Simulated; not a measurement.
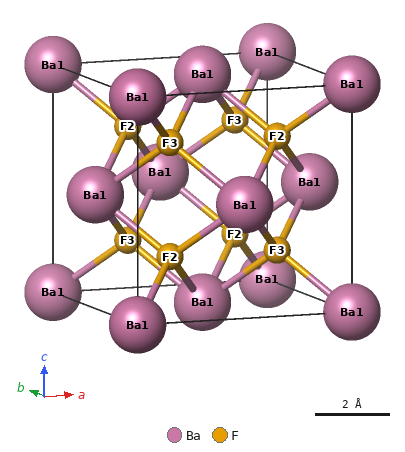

This is the input geometry for a relaxation of crystalline BaF2 (built on the fluorite type). Style: ball-and-stick. Shown: the conventional cell (4 times the calculation's cell), slightly off an axis. Lengths and directions refer to the drawn axes.

Method: DFT, r2SCAN, plane waves, PAW.

Input
```yaml
crystal:
  lattice:
    - [0.0, 3.1224950771, 3.1224950771]
    - [3.1224950771, 0.0, 3.1224950771]
    - [3.1224950771, 3.1224950771, 0.0]
  atoms:
    - { symbol: Ba, position: [0.0, 0.0, 0.0] }
    - { symbol: F, position: [0.25, 0.25, 0.25] }
    - { symbol: F, position: [0.75, 0.75, 0.75] }
kpoints:
  mp_grid: { grid: [6, 6, 6] }
hamiltonian:
  xc: r2scan
scf:
  occupations: { method: fermi_dirac, width: 0.02 }
relax:
  f_tol: 0.005
  cell: {}
```

### Predict the outcome.

No atom moves by more than 0.005 Å relative to the cell. Cell: a = b = c 6.245 → 6.194 Å (−0.8 %). Volume −2.4 %. Near-neighbour distances that change, for instance: Ba1–F2 2.704 → 2.682 Å. The space group stays Fm-3m (No. 225). The energy falls by 6.5 meV per cell of the calculation in 2 accepted moves (4 points after the start). All forces vanish by symmetry, so only the cell relaxes. Pressure: −1.40 GPa at the start and 0.01 GPa at the end. The line search rejected the trial step at point 1 of the run. At 1 point the geometry stayed and the basis and grid were re-selected for the new cell (energy shift of 0.7 meV per cell of the calculation at most each time).

Step by step:

```csv
step,"E − E(0), meV/atom","pressure, GPa","volume, Å³/atom",note
0,0.00,-1.40,20.296,
1,0.60,1.88,19.241,rejected
2,-2.37,-0.08,19.832,
3,-2.38,0.00,19.806,
4,-2.15,0.01,19.806,"same geometry, new basis"
```

Final geometry:

```
CELL_PARAMETERS angstrom
0.00000 3.09716 3.09716
3.09716 0.00000 3.09716
3.09716 3.09716 0.00000
ATOMIC_POSITIONS crystal
Ba 0.00000 0.00000 0.00000
F 0.25000 0.25000 0.25000
F 0.75000 0.75000 0.75000
```

The r2SCAN relaxation behind this (3 atoms in its input) needed 4.6 s of wall time on 2 threads (processor not recorded). The program was a development build.
